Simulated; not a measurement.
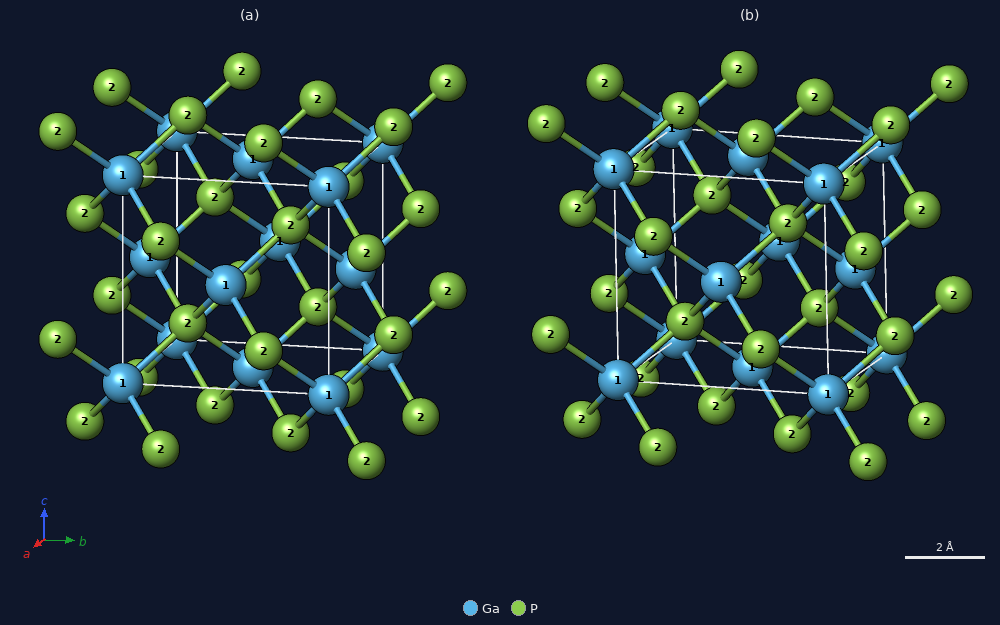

Left: a crystal of GaP (built on the zincblende type) at its r2SCAN-relaxed geometry. Right: the same structure after one change, at the same scale. The picture is a ball-and-stick view of the conventional cell (4 times the calculation's cell), seen slightly off an axis. Lengths and directions refer to the drawn axes.

All numbers below come from DFT, r2SCAN, plane waves, PAW. (plane-wave cutoff 500 eV; k-point mesh 8 × 8 × 8; occupations fixed; no spin polarisation)

Which change leads from the left to the right?

Answer. The cell is strained by +5.0 % along [1 −1 1] and none across it (volume +5.0 %). The atoms were relaxed with r2SCAN under that strain, and this is a single point on that geometry.

How do the computed properties respond?

Answer. Near-neighbour distances before and after: Ga–P 2.360 → 2.385 to 2.447 Å. The space group (tolerance 0.01 Å) goes from F-43m (No. 216) to R3m (No. 160). The energy rises by 26.9 meV per atom. Pressure: 0.0 GPa before, −3.7 GPa after. The principal stresses (compression positive) are −8.2 GPa along [1 −1 1] and −1.5 GPa across it. The forces stay under 0.01 eV/Å. The band gap: 1.86 eV before, 1.59 eV after.

Timing: of two timed runs behind this (r2SCAN single point; inputs of 2 atoms), the shorter took 3.5 s of wall time and the longer 7.2 s, on 2 threads (processor not recorded). The program was a development build.
